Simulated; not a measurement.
Consider SrHfO$_{3}$.

```xyz
5
Lattice="4.1181 0.0000 0.0000 0.0000 4.1181 0.0000 0.0000 0.0000 4.1181" Properties=species:S:1:pos:R:3 pbc="T T T"
Sr    0.0000    0.0000    0.0000
Hf    2.0590    2.0590    2.0590
O     2.0590    0.0000    2.0590
O     2.0590    2.0590    0.0000
O     0.0000    2.0590    2.0590
```

Space group Pm-3m; a cell that goes back to a database of computed crystals (as listed there, or changed since), not necessarily the ambient phase; started from the cubic perovskite B host prototype, which need not be the ambient phase.

Level of theory: DFT, PBE0, plane waves, PAW.

Question: Predict the valence pseudo-density and electron localisation function between the atoms.

Answer: Hf–O (2.06 Å): ρ is about 0.81 e/Å³ halfway; the ELF peaks at about 0.85 in the valence shell of O, 0.6 Å from its nucleus, and drops to about 0.15 between the two atoms (no localised pair shows between them).
Sr–O (2.91 Å): the density is about 0.11 e/Å³ at the midpoint; the ELF is about 0.05 at the midpoint; an ionic contact with no shared pair.

Question: Does the calculation give a band gap?

Answer: It is gapped, with a Kohn–Sham gap of 6.1 eV at the computed k-points, an upper bound to the gap of this method.

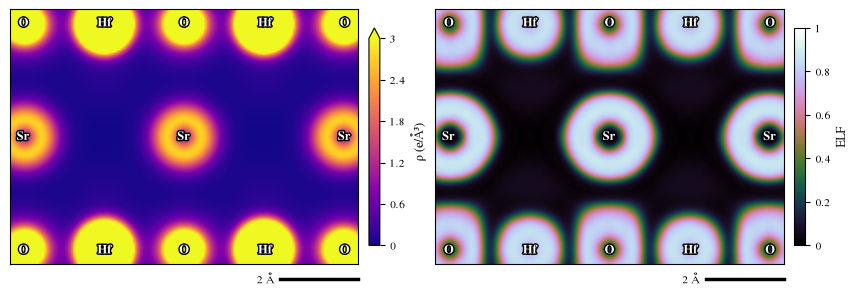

Computed valence pseudo-density and electron localisation function on the (011̄) plane of the conventional cell, in this order. 

Timing: the PBE0 single point behind this (5 atoms in its input) took 48 s (wall time) on one NVIDIA H100 GPU, with 2 threads of AMD EPYC 7R13 (Zen 3). The machine was shared with other jobs. The program was a development build.
